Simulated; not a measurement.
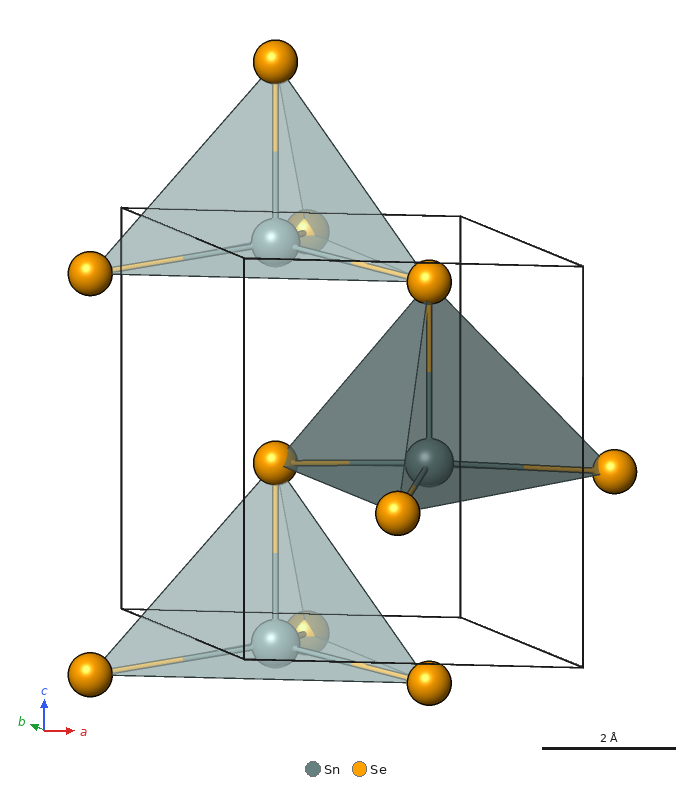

Polyhedral drawing of the structure, looking slightly off an axis. Atoms at the boundary of the conventional unit cell (the box) are drawn once for each face, edge or corner they touch. Some neighbours outside the box are added.

SnSe, space group P6_3mc (No. 186), a = 5.202 Å, b = 5.202 Å, c = 6.152 Å, α = 90.00°, β = 90.00°, γ = 120.00°. Starting structure: a structure type filled with these elements by a generator (whether the compound takes this form wasn't checked). The cell was then strained or its atoms displaced on purpose. A calculation with the program used it as input.

This one geometry was computed with an electronic-structure code (DFT, plane waves, PAW) at three levels of theory: PBE, HSE06 and r2SCAN. It was relaxed with r2SCAN and then strained.

How does the band gap change with the level of theory?

Answer. PBE: a gap of 1.01 eV, direct; r2SCAN: a gap of 1.12 eV, indirect; HSE06: a gap of 1.39 eV, direct.

Collect the results in a table.

Answer.
| level | cutoff (eV) | k-mesh of the run's cell | gap (eV) | pressure (GPa) |
| --- | --- | --- | --- | --- |
| PBE | 420 | 6×6×4 | 1.01 | -0.5 |
| HSE06 | 420 | 6×6×4 | 1.39 | -1.3 |
| r2SCAN | 500 | 6×6×4 | 1.12 | -1.4 |

Gaps are taken on the k-mesh, the band path or extra points of each run.

Wall-clock times with 4 atoms in the input: PBE single point, 6.2 s; r2SCAN single point, 14 s; HSE06 single point, 6 min. They ran on 4 threads of Arm Neoverse N1. Launch command: `dft run input.yaml --threads 4 --pin off --max-ram 4608MiB --backend cpu --events-out ev --progress --plain --runs-dir out`. This isn't a like-for-like benchmark. The hosts were shared, and the program was a development build.
